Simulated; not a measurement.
GaN

```
Ga N
1.0
     3.30729    0.00000    0.00000
    -1.65365    2.86420    0.00000
     0.00000    0.00000    4.72054
Ga N
2 2
Direct
  0.33333 0.66667 0.25000
  0.66667 0.33333 0.75000
  0.66667 0.33333 0.25000
  0.33333 0.66667 0.75000
```

Space group P6₃/mmc; started from the h-MgO (five-fold) prototype, which need not be the ambient phase.

All numbers below come from an electronic-structure code, DFT, PBEsol, plane waves, PAW.

Question: What can the converged valence pseudo-density and electron localisation function tell about the bonding?

Answer: Ga–N (1.91 Å): the density is about 0.8 e/Å³ at the midpoint; the ELF peaks at about 0.85 in the valence shell of N, 0.6 Å from its nucleus, and is about 0.50 at the midpoint.

Question: Does the calculation make it a metal, or give it a gap?

Answer: It is gapped, with a Kohn–Sham gap of 1.4 eV at the computed k-points (the band edges may lie off the mesh, which would make the gap smaller).

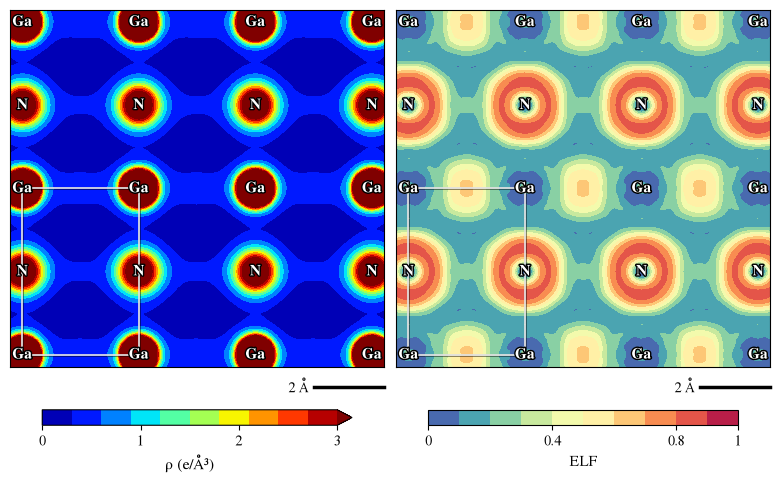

Computed valence pseudo-density and electron localisation function on the (100) plane of the conventional cell, in this order. 

Core electrons are frozen (PAW), and the valence fields are smoothed inside the atomic spheres.

A run of the PBEsol relaxation behind this (4 atoms in its input) took 31 s of wall time on 2 threads of Arm Neoverse N1, with a peak memory of 0.36 GiB. The command was `dft run input.yaml --threads 2 --pin off --max-ram 2211MiB --backend cpu --events-out ev --progress --plain --runs-dir out`. The host was shared with other jobs. The program was a development build.
